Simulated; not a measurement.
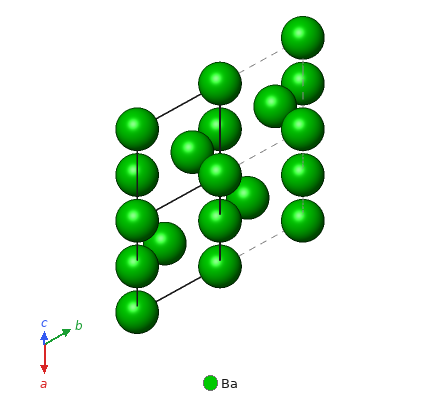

Ba (P6_3/mmc, No. 194): the geometry relaxed with the program, DFT PBEsol, scalar-relativistic, plane waves, PAW; the starting structure was generated, so it need not be a known form of this composition.

Space group P6_3/mmc (No. 194). a = 4.361 Å, b = 4.361 Å, c = 14.217 Å, α = 90.00°, β = 90.00°, γ = 120.00°
```
atom  site  symmetry       x       y       z
  Ba    2a      -3m.  0.0000  0.0000  0.0000
  Ba    2d      -6m2  0.3333  0.6667  0.7500
```

What will a dark-field STEM-like image along [101] show? Simulation: incoherent imaging, intensity Z^1.7 per atom, probe width 0.61 Å, thin sample. The probe carries 15 % of its weight in a tail 2.5 times as wide. The display is stretched by a gamma of 0.8; percentages refer to the linear signal. Shot noise was added.

The columns repeat on a centred rectangular net of 4.17 × 7.55 Å (plane group c2mm). All columns are alike (Ba). The shortest distance between visible columns is 1.26 Å in projection. Along the beam the structure repeats every 14.87 Å.

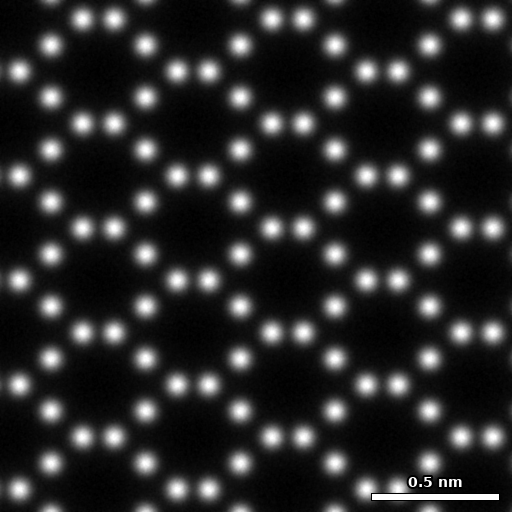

The simulated image.

Timing: the PBEsol cell relaxation behind this (4 atoms in its input) took 27 s of wall time on one thread (processor not recorded). The program was a development build.
